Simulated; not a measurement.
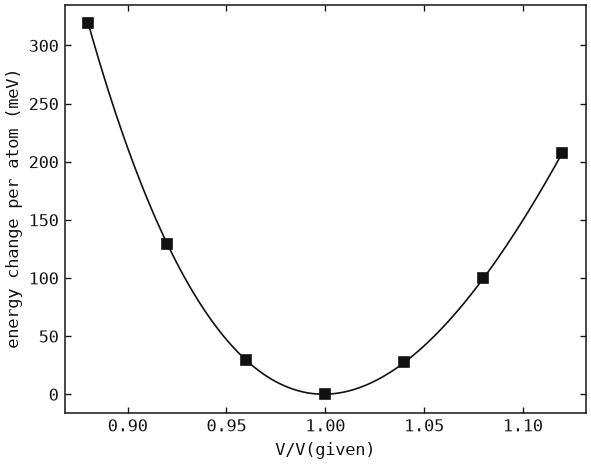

The figure shows the energy change per atom against V/V(given).

Method: plane-wave DFT, scalar-relativistic PAW made under PBE with cores redone for the functional, no dispersion; the given relaxed cell is scaled uniformly, energy at zero smearing counts from the unscaled cell, pressure at the given Fermi-Dirac smearing is positive in compression. Level: LDA, no spin polarisation.

### For which of these solids was it computed?
A. Os, Im-3m (No. 229), 14.2 Å³/atom
B. La, Im-3m (No. 229), 33.2 Å³/atom
C. Y, P6_3/mmc (No. 194), 29.6 Å³/atom

A, Os: energy change per atom from 0 meV to 319 meV, V0 14.14 Å³/atom, B0 399 GPa. The others give: Y, energy change per atom from 0.00 meV to 67.46 meV, V0 29.45 Å³/atom, B0 45.5 GPa; La, energy change per atom from 0.00 meV to 50.37 meV, V0 33.22 Å³/atom, B0 29.4 GPa.

Time and hardware: 21 timed runs behind this took 0.95 to 20 s of wall time each (median 1.3 s), on 2 threads of various AMD EPYC and Intel Xeon processors. The hosts were shared with other jobs. The program was a development build.
